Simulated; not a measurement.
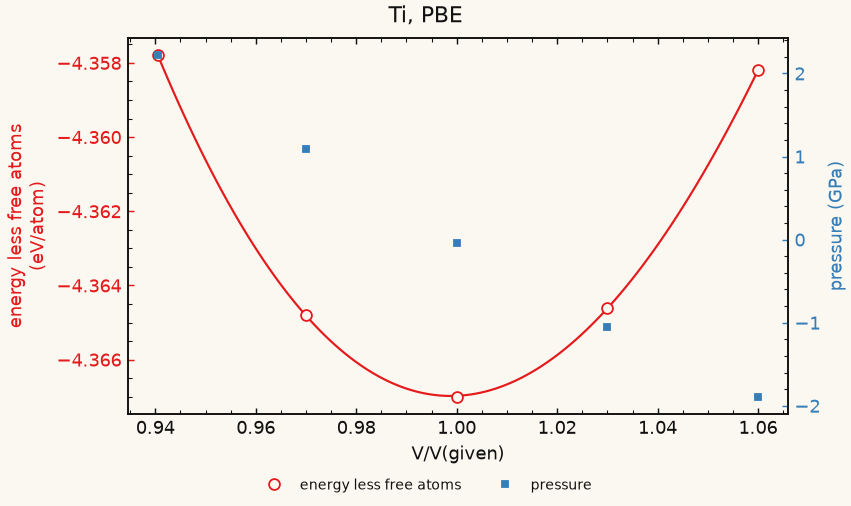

The plot gives the computed energy less free atoms and pressure against V/V(given) for Ti, space group Fd-3m (No. 227).

Cell as given: a = 4.016 Å, b = 4.016 Å, c = 4.016 Å, α = 60.00°, β = 60.00°, γ = 60.00°; 2 atoms.

Method: periodic Kohn-Sham DFT of a crystal at fixed atoms, scaled to the stated factor times the given cell; pressure positive in compression, energy less spherical unpolarised free atoms. Level: PBE.

method all-electron LAPW; relativity scalar; k mesh 11×11×11; occupations Fermi–Dirac; smearing width 0.05 eV; basis error target 1 (meV/atom); nucleus Gaussian.

V(given) is 22.90 Å³/atom.

Question: How stiff is the solid, and where is its volume at rest?

Answer: A third-order Birch–Murnaghan fit gives V0 = 22.87 Å³/atom, B0 = 35.2 GPa.

Question: How does the pressure vary with V/V(given)?

Answer: It falls from 2.218 GPa at V/V(given) 0.941 to −1.891 GPa at 1.060, and changes sign near 0.999.

Timing: 5 timed runs behind this (inputs of 2 atoms) needed 12 to 28 s of wall time each (median 15 s), on one thread of Arm Neoverse V1. The hosts were shared, so the times are rough. The program was a development build.
